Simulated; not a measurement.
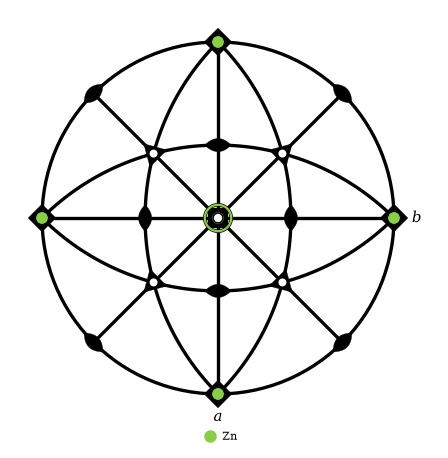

Directions from one oxygen atom at (1/2, 0, 0) to its bonded neighbours, in stereographic projection down c (filled: above the plane of the page or in it, open: below). Crystal: ZnO, the end point of a relaxation with the program, DFT, PBE, plane waves, PAW; the starting structure was generated, so it need not be a known form of this composition. All values are computed from the atomic coordinates in the standard setting (tolerance 0.002 Å).

Neighbours are counted up to 2.29 Å for Zn. The symmetry elements of the site are drawn in: heavy lines are mirror planes (a heavy rim: a mirror in the plane of the page); lens, triangle, square and hexagon are 2-, 3-, 4- and 6-fold axes, a lens in an open square is −4, a triangle in an open hexagon −6; thin dashed diameters join the ends of axes that lie in the page; a small open circle marks inversion.

```cif
data_structure
_symmetry_space_group_name_H-M 'P 1'
_symmetry_Int_Tables_number 1
_cell_length_a 4.3301
_cell_length_b 4.3301
_cell_length_c 4.3301
_cell_angle_alpha 90.000
_cell_angle_beta 90.000
_cell_angle_gamma 90.000
_cell_volume 81.19
loop_
_atom_site_label
_atom_site_type_symbol
_atom_site_fract_x
_atom_site_fract_y
_atom_site_fract_z
_atom_site_occupancy
Zn1 Zn 0.00000 0.00000 0.00000 1
O1 O 0.50000 0.00000 0.00000 1
Zn2 Zn 0.00000 0.50000 0.50000 1
O2 O 0.50000 0.50000 0.50000 1
Zn3 Zn 0.50000 0.00000 0.50000 1
O3 O 0.00000 0.00000 0.50000 1
Zn4 Zn 0.50000 0.50000 0.00000 1
O4 O 0.00000 0.50000 0.00000 1
```

How many neighbours are there, and at what angles?

6: 6 Zn at 2.17 Å. Angles between bonds: 90° (12×), 180° (3×).

What is the site's symmetry in the crystal?

Point group m-3m (Oh), order 48: three fourfold axes, four threefold axes, six twofold axes, nine mirror planes, an inversion centre. In No. 225, Fm-3m this is Wyckoff position 4b.

The PBE relaxation behind this (2 atoms in its input) took 6.5 s (wall time) on 2 threads (processor not recorded). Launch command: `dft run input.yaml --threads 2 --pin off --max-ram 2211MiB --backend cpu --events-out ev --progress --plain --runs-dir out`. The program was a development build.
